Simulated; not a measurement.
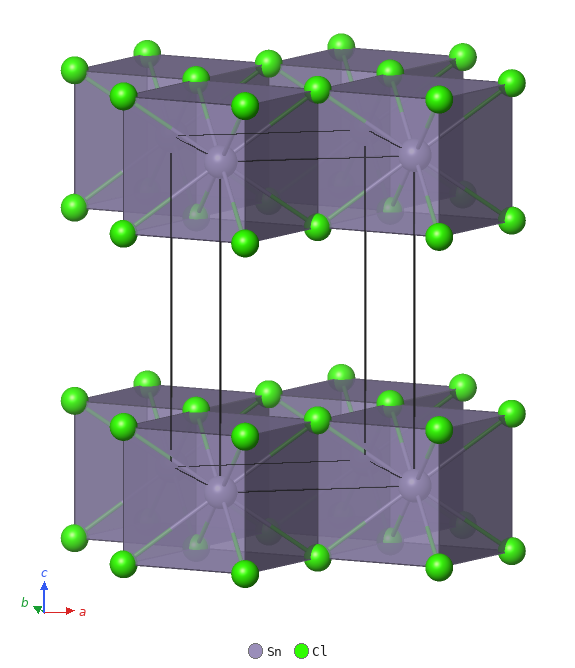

Structure drawing (polyhedral), viewed slightly off an axis. The outline marks the conventional unit cell. Some neighbours outside the box are added.

SnCl₄, space group P4/mmm (No. 123), a = 4.488 Å, b = 4.488 Å, c = 7.480 Å, α = 90.00°, β = 90.00°, γ = 90.00°. It derives from a structure type filled with these elements by a generator (whether the compound takes this form wasn't checked). Earlier steps of the study may have refined or changed the cell and positions. It was the input of a calculation with the program.

This one geometry was computed with an electronic-structure code (DFT, plane waves, PAW) at three levels of theory: PBE, LDA and r2SCAN.

**Which level gives the highest pressure at this volume, and what does that say about its equilibrium volume?**

Highest: PBE (0.0 GPa), which points to the largest equilibrium volume. Lowest, with the smallest volume: LDA (-3.2 GPa). Levels within 0.5 GPa of each other can't be told apart.

**How does the band gap change with the level of theory?**

All levels give a metal.

**Collect the results in a table.**

| level | cutoff (eV) | k-mesh of the run's cell | gap (eV) | pressure (GPa) |
| --- | --- | --- | --- | --- |
| PBE | 420 | 8×8×6 | metal | 0.0 |
| LDA | 420 | 8×8×6 | metal | -3.2 |
| r2SCAN | 500 | 8×8×6 | metal | -1.5 |

Gaps are taken on the k-mesh, the band path or extra points of each run.

Wall-clock times with 5 atoms in the input: LDA single point, 48 s; PBE single point, 48 s; r2SCAN single point, 80 s. They ran on one thread of Intel Xeon Platinum 8488C (Sapphire Rapids). Launch command: `dft run input.yaml --threads 1 --pin off --max-ram 2048MiB --backend cpu --events-out ev --progress --plain --runs-dir out`. This isn't a like-for-like benchmark. The hosts were shared with other jobs. The program was a development build.
